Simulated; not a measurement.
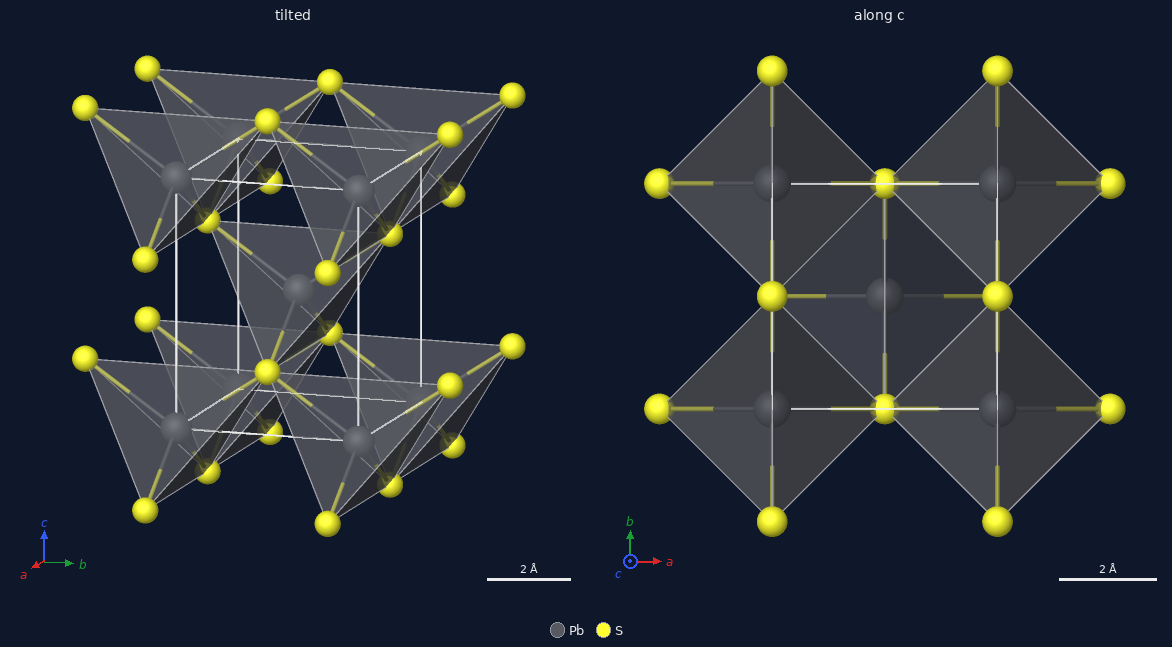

Drawn in the polyhedral manner and seen slightly off an axis and along the c axis. The frame is the conventional unit cell; atoms at its boundary are shown with their periodic copies. Some atoms of the next cells are drawn as well.

PbS, space group I-4m2 (No. 119), a = 4.668 Å, b = 4.668 Å, c = 6.218 Å, α = 90.00°, β = 90.00°, γ = 90.00°. The initial geometry was a structure type filled with these elements by a generator (whether the compound takes this form wasn't checked). The cell was then strained or its atoms displaced on purpose. A calculation with the program used it as input.

This one geometry was computed with an electronic-structure code (DFT, plane waves, PAW) at three levels of theory: r2SCAN, HSE06 and PBE. It was relaxed with r2SCAN and then strained.

> How does the band gap change with the level of theory?

PBE: a gap of 0.57 eV, indirect; r2SCAN: a gap of 0.70 eV, indirect; HSE06: a gap of 0.89 eV, indirect.

> Collect the results in a table.

| level | cutoff (eV) | k-mesh of the run's cell | gap (eV) | pressure (GPa) |
| --- | --- | --- | --- | --- |
| r2SCAN | 500 | 6×6×6 | 0.70 | 2.5 |
| HSE06 | 420 | 4×4×4 | 0.89 | 2.6 |
| PBE | 420 | 6×6×6 | 0.57 | 3.2 |

Gaps are taken on the k-mesh, the band path or extra points of each run.

Wall times with 2 atoms in the input: PBE single point, 1.4 s; r2SCAN single point, 3.5 s; HSE06 single point, 19 s. They ran on 4 threads (processor not recorded). Each time covers all that its run computed. The program was a development build.
